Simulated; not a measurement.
**SnGe: how the settings move a single-point run**

Aim: see which settings change the result for SnGe, by how much, and at what cost. The cell is built on a prototype (zincblende) and needn't be the phase found in nature.

Method: reference: DFT, HSE06, plane waves, PAW.

5 further runs of the same task are left out: 1 for a known fault of the program, 4 that didn't finish.

## 1. The structure to begin with

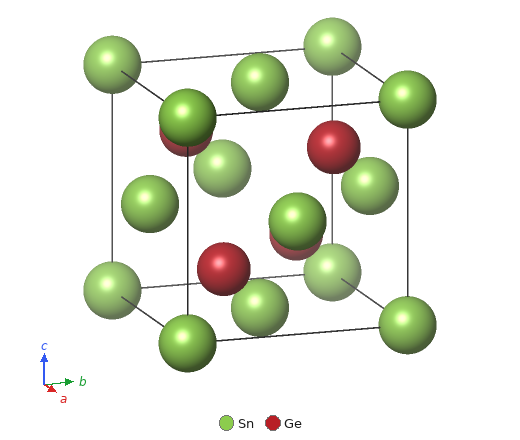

Start, viewed slightly off an axis; tin green, germanium red. Atoms on the faces are drawn again on the opposite ones. The cell drawn here is the conventional one.

As a file:

```cif
data_structure
_symmetry_space_group_name_H-M 'F-43m'
_symmetry_Int_Tables_number 216
_cell_length_a 6.1312
_cell_length_b 6.1312
_cell_length_c 6.1312
_cell_angle_alpha 90.000
_cell_angle_beta 90.000
_cell_angle_gamma 90.000
_cell_volume 230.48
loop_
_atom_site_label
_atom_site_type_symbol
_atom_site_symmetry_multiplicity
_atom_site_Wyckoff_symbol
_atom_site_fract_x
_atom_site_fract_y
_atom_site_fract_z
_atom_site_occupancy
Sn1 Sn 4 a 0.00000 0.00000 0.00000 1
Ge1 Ge 4 d 0.25000 0.25000 0.75000 1
```

## 2. Baseline

input.yaml

```yaml
crystal:
  lattice:
    - [0.0, 3.065589199, 3.065589199]
    - [3.065589199, 0.0, 3.065589199]
    - [3.065589199, 3.065589199, 0.0]
  atoms:
    - { symbol: Sn, position: [0.0, 0.0, 0.0] }
    - { symbol: Ge, position: [0.25, 0.25, 0.25] }
kpoints:
  mp_grid: { grid: [4, 4, 4] }
hamiltonian:
  xc: hse06
scf:
  occupations: { method: fermi_dirac, width: 0.02 }
  n_extra_bands: 4
output:
  forces: true
  stress: true
  eigenvalues: true
```

Started as:

```console
dft run input.yaml --threads 4 --pin off --max-ram 3686MiB --backend cpu --events-out ev --progress --plain --runs-dir out
```

Log, cut to the lines that bear on the results:

```text
Warning: output.stress: scf.convergence.dr2_threshold = 1e-7 eV (the SCF's general default) is looser than the 2e-10 eV advised for a printed stress (1e-10 eV for each atom of the cell: 2). What an SCF threshold leaves in a stress goes as its square root, and in the free energy as the [...]
Warning: output.stress: scf.exx.energy_threshold = 1e-6 eV is looser than the 2e-8 eV advised for a stress under a hybrid functional (1e-8 eV for each atom of the cell: 2). Every SCF of the exchange loop can meet its threshold on dr2 while the loop round them stops early: no threshold on [...]
Warning: RAYON_NUM_THREADS=4 ignored (pool sized by the plan → 4); use --threads N
scf.n_extra_bands = 4 over 14 filled bands (N_el = 28.0): the run solves 18 bands
[...]
Pseudopotentials: kind: paw
Pseudopotential: Sn, paw, valence charge 14, recommended cutoff 420 eV (normal), Sn.paw
Pseudopotential: Ge, paw, valence charge 14, recommended cutoff 420 eV (normal), Ge.paw
Functional definition: HSE06
[...]
Crystal: 2 atoms, lattice volume = 57.620 Å³
Basis set: ecut = 420 eV, 1139 PW (Γ), exchange–correlation on 60×60×60 points (8 copies of the dense FFT grid, shifted against one another)
Bands: 18, of which v1, the nominal top of the filled ones, is band 14 counted from 1 (13 counted from 0)
Symmetry: 24 space group operations
Space group: F-43m (ITA 216), of the structure as read, at distance tolerance 3.9e-5 Å
k-points: 8 of 64 (time reversal used)
[...]
SCF iter   1: F=—  HF=-10318.909932 eV  |F-HF|=—  |Δ(HF+E_count)|=         —  Δρ=8.87e-4  dr2=5.88e-4  ethr=1.77e-3  ⟨swp⟩=6.0  Hψ=556  notcnv=0
[...]
Frozen-core exchange: fock
[...]
SCF 2 stopped early in 5 iterations: F = -10323.943711 eV  dr2 = 3.46e-7
hybrid outer 1: dexx = +1.357e-2 eV, tail = 6.37e-5 eV
[...]
Frozen-core exchange: fock
[...]
SCF iter   4: F=-10323.944028 eV  HF=-10323.944028 eV  |F-HF|=1.10e-8  |Δ(HF+E_count)|=   6.03e-9  Δρ=4.33e-6  dr2=5.75e-9  ethr=2.62e-10  ⟨swp⟩=4.0  Hψ=390  notcnv=0
[...]
hybrid outer 2: dexx = +5.780e-7 eV, tail = 4.06e-8 eV, Δε = 3.42e-3 eV (about 1.53e-4 eV left of the loop's levels)
hybrid SCF converged: 2 outer / 9 inner (+6 warm-up), last move |dexx| = 5.78e-7 eV, tail = 4.06e-8 eV
Stability not checked: this state was not tested for a lower state beside it, because the functional holds exact exchange (a hybrid, or Hartree-Fock), whose exchange loop this test does not read (fock_operator; see scf.lower_state_search)
Free energy (F): -10323.944028 eV
Frozen-core exchange: fock
[...]
E sigma→0 (E₀):  -10323.943430 eV
Entropy (-TS):   -0.001196 eV (-0.598 meV/atom)
Fermi energy:    7.721065 eV
[...]
--- Forces (eV/Å), atoms counted from 1 ---
  atom   1  Sn     0.00000000    -0.00000000     0.00000000
  atom   2  Ge    -0.00000000     0.00000000    -0.00000000
[...]
--- Stress (GPa, compression-positive) ---
        0.577397       0.000000       0.000000
       -0.000000       0.577397       0.000000
       -0.000000       0.000000       0.577397
  P = ⅓ Tr σ = 0.5774 GPa (5.774 kbar)
--- Band table (eV; the first three rows and the last of 8) ---
  k-point 0: bands = ["-20.0027", "-20.0027", "-20.0027", "-19.9837", "-19.9837", "-15.9709", "-15.9709", "-15.9709", "-15.9219", "-15.9219", "-4.9488", "7.5714", "7.7072", "7.7072", "7.7072", "10.6636", "10.6636", "10.6636"]
[...]
```

It took 12 s on 4 threads of Arm Neoverse N1, shared host; peak memory 0.78 GiB.

## 3. Changing settings: mp_grid.grid [6, 6, 6], xc pbesol

Changes to input.yaml since step 2:

```diff
@@ -9,5 +9,5 @@
 kpoints:
-  mp_grid: { grid: [4, 4, 4] }
+  mp_grid: { grid: [6, 6, 6] }
 hamiltonian:
-  xc: hse06
+  xc: pbesol
 scf:
```

Started as:

```console
dft run input.yaml --threads 4 --pin off --max-ram 3686MiB --backend cpu --events-out ev --progress --plain --runs-dir out
```

Log, cut to the lines that bear on the results:

```text
Warning: RAYON_NUM_THREADS=4 ignored (pool sized by the plan → 4); use --threads N
scf.n_extra_bands = 4 over 14 filled bands (N_el = 28.0): the run solves 18 bands
[...]
[... 3 set-up lines as earlier in the session ...]
Functional definition: PBEsol
[...]
Crystal: 2 atoms, lattice volume = 57.620 Å³
Basis set: ecut = 420 eV, 1139 PW (Γ), exchange–correlation on 60×60×60 points (8 copies of the dense FFT grid, shifted against one another)
Bands: 18, of which v1, the nominal top of the filled ones, is band 14 counted from 1 (13 counted from 0)
[... 2 set-up lines as earlier in the session ...]
k-points: 16 of 216 (time reversal used)
[...]
SCF iter   6: F=-10203.150863 eV  HF=-10203.150863 eV  |F-HF|=5.20e-8  |Δ(HF+E_count)|=   3.53e-7  Δρ=1.02e-5  dr2=5.93e-8  ethr=3.57e-10  ⟨swp⟩=3.8  Hψ=1193  notcnv=0
[...]
SCF converged after 6 iterations
Free energy (F): -10203.150863 eV
[...]
E sigma→0 (E₀):  -10203.150601 eV
Entropy (-TS):   -0.000524 eV (-0.262 meV/atom)
Fermi energy:    7.713504 eV
[...]
--- Forces (eV/Å), atoms counted from 1 ---
  atom   1  Sn     0.00000000    -0.00000000    -0.00000000
  atom   2  Ge    -0.00000000     0.00000000     0.00000000
[...]
--- Stress (GPa, compression-positive) ---
       -0.279466      -0.000000       0.000000
       -0.000000      -0.279466       0.000000
       -0.000000       0.000000      -0.279466
  P = ⅓ Tr σ = -0.2795 GPa (-2.795 kbar)
--- Band table (eV; the first three rows and the last of 16) ---
  k-point 0: bands = ["-16.7548", "-16.7548", "-16.7548", "-16.7371", "-16.7371", "-13.6866", "-13.6866", "-13.6866", "-13.6444", "-13.6444", "-3.6812", "7.0062", "7.8329", "7.8329", "7.8329", "10.1805", "10.1805", "10.1805"]
[...]
```

It took 1.1 s on 4 threads of Arm Neoverse N1, shared host; peak memory 0.33 GiB.

A change of functional puts the total energy on another scale; the pressure goes from 0.6 to -0.3 GPa. The k-point mesh changed too. Cost: 6 SCF cycles against 15, 1.1 s against 12 s.

## 4. Changed: exchange pbe, correlation pbe, coeff 0.15, omega 0.1

Changes to input.yaml since step 2:

```diff
@@ -11,3 +11,3 @@
 hamiltonian:
-  xc: hse06
+  xc: { exchange: pbe, correlation: pbe, exx: { coeff: 0.15, omega: 0.1 } }
 scf:
```

Started as:

```console
dft run input.yaml --threads 4 --pin off --max-ram 3686MiB --backend cpu --events-out ev --progress --plain --runs-dir out
```

Log, cut to the lines that bear on the results:

```text
Warning: output.stress: scf.convergence.dr2_threshold = 1e-7 eV (the SCF's general default) is looser than the 2e-10 eV advised for a printed stress (1e-10 eV for each atom of the cell: 2). What an SCF threshold leaves in a stress goes as its square root, and in the free energy as the [...]
Warning: output.stress: scf.exx.energy_threshold = 1e-6 eV is looser than the 2e-8 eV advised for a stress under a hybrid functional (1e-8 eV for each atom of the cell: 2). Every SCF of the exchange loop can meet its threshold on dr2 while the loop round them stops early: no threshold on [...]
Warning: RAYON_NUM_THREADS=4 ignored (pool sized by the plan → 4); use --threads N
scf.n_extra_bands = 4 over 14 filled bands (N_el = 28.0): the run solves 18 bands
[...]
[... 3 set-up lines as earlier in the session ...]
Functional definition: unnamed
[...]
Crystal: 2 atoms, lattice volume = 57.620 Å³
Basis set: ecut = 420 eV, 1139 PW (Γ), exchange–correlation on 60×60×60 points (8 copies of the dense FFT grid, shifted against one another)
[...]
hybrid outer 2: dexx = +6.800e-7 eV, tail = 8.13e-9 eV, Δε = 5.84e-3 eV (about 1.49e-4 eV left of the loop's levels)
hybrid SCF converged: 2 outer / 11 inner (+6 warm-up), last move |dexx| = 6.80e-7 eV, tail = 8.13e-9 eV
Stability not checked: this state was not tested for a lower state beside it, because the functional holds exact exchange (a hybrid, or Hartree-Fock), whose exchange loop this test does not read (fock_operator; see scf.lower_state_search)
Free energy (F): -10321.919868 eV
Frozen-core exchange: fock
[...]
E sigma→0 (E₀):  -10321.919271 eV
Entropy (-TS):   -0.001193 eV (-0.597 meV/atom)
Fermi energy:    7.794961 eV
[...]
--- Forces (eV/Å), atoms counted from 1 ---
  atom   1  Sn     0.00000000    -0.00000000    -0.00000000
  atom   2  Ge    -0.00000000     0.00000000     0.00000000
[...]
--- Stress (GPa, compression-positive) ---
        1.203436      -0.000000      -0.000000
        0.000000       1.203436       0.000000
        0.000000       0.000000       1.203436
  P = ⅓ Tr σ = 1.2034 GPa (12.034 kbar)
--- Band table (eV; the first three rows and the last of 8) ---
  k-point 0: bands = ["-18.7387", "-18.7387", "-18.7387", "-18.7205", "-18.7205", "-15.1441", "-15.1441", "-15.1441", "-15.0988", "-15.0988", "-4.5017", "7.4101", "7.7811", "7.7811", "7.7811", "10.6287", "10.6287", "10.6287"]
[...]
```

Run time: 12 s. Hardware: 4 threads of Arm Neoverse N1, shared host; peak memory 0.78 GiB.

Total energies don't compare across a change of functional; the pressure goes from 0.6 to 1.2 GPa. At this fixed cell a higher pressure means that this functional prefers a larger volume than the reference.

## 5. Variant: ecutfock_ratio 1

Changes to input.yaml since step 2:

```diff
@@ -15,2 +15,3 @@
   n_extra_bands: 4
+  exx: { ecutfock_ratio: 1 }
 output:
```

Started as:

```console
dft run input.yaml --threads 4 --pin off --max-ram 3686MiB --backend cpu --events-out ev --progress --plain --runs-dir out
```

Log, cut to the lines that bear on the results:

```text
Warning: output.stress: scf.convergence.dr2_threshold = 1e-7 eV (the SCF's general default) is looser than the 2e-10 eV advised for a printed stress (1e-10 eV for each atom of the cell: 2). What an SCF threshold leaves in a stress goes as its square root, and in the free energy as the [...]
Warning: output.stress: scf.exx.energy_threshold = 1e-6 eV is looser than the 2e-8 eV advised for a stress under a hybrid functional (1e-8 eV for each atom of the cell: 2). Every SCF of the exchange loop can meet its threshold on dr2 while the loop round them stops early: no threshold on [...]
settings of this run that can trade accuracy for cost: scf.exx.ecutfock_ratio: 1 (norm-conserving) | under the files' recommended ratio and basis.ecutrho_ratio (paw). Do not mix this run's numbers with those of runs without the same settings; the input reference describes each key
Warning: RAYON_NUM_THREADS=4 ignored (pool sized by the plan → 4); use --threads N
scf.n_extra_bands = 4 over 14 filled bands (N_el = 28.0): the run solves 18 bands
[...]
[... 2 set-up lines as earlier in the session ...]
[...]
Stability not checked: this state was not tested for a lower state beside it, because the functional holds exact exchange (a hybrid, or Hartree-Fock), whose exchange loop this test does not read (fock_operator; see scf.lower_state_search)
Free energy (F): -10323.920289 eV
Frozen-core exchange: fock
[...]
E sigma→0 (E₀):  -10323.919691 eV
Entropy (-TS):   -0.001196 eV (-0.598 meV/atom)
Fermi energy:    7.720925 eV
[...]
--- Forces (eV/Å), atoms counted from 1 ---
  atom   1  Sn     0.00000000    -0.00000000    -0.00000000
  atom   2  Ge    -0.00000000     0.00000000     0.00000000
[...]
--- Stress (GPa, compression-positive) ---
        0.575182      -0.000000      -0.000000
       -0.000000       0.575182       0.000000
       -0.000000       0.000000       0.575182
  P = ⅓ Tr σ = 0.5752 GPa (5.752 kbar)
--- Band table (eV; the first three rows and the last of 8) ---
  k-point 0: bands = ["-20.0006", "-20.0006", "-20.0006", "-19.9816", "-19.9816", "-15.9689", "-15.9689", "-15.9689", "-15.9200", "-15.9200", "-4.9488", "7.5711", "7.7070", "7.7070", "7.7070", "10.6635", "10.6635", "10.6635"]
[...]
settings of this run that can trade accuracy for cost: scf.exx.ecutfock_ratio: 1 (norm-conserving) | under the files' recommended ratio and basis.ecutrho_ratio (paw). Do not mix this run's numbers with those of runs without the same settings; the input reference describes each key
```

Run time: 9.7 s. Hardware: 4 threads of Arm Neoverse N1, shared host; peak memory 0.64 GiB.

The run with the changed ecutfock ratio converges; its total energy is not set against the reference here.

[end of part 1 of 2]
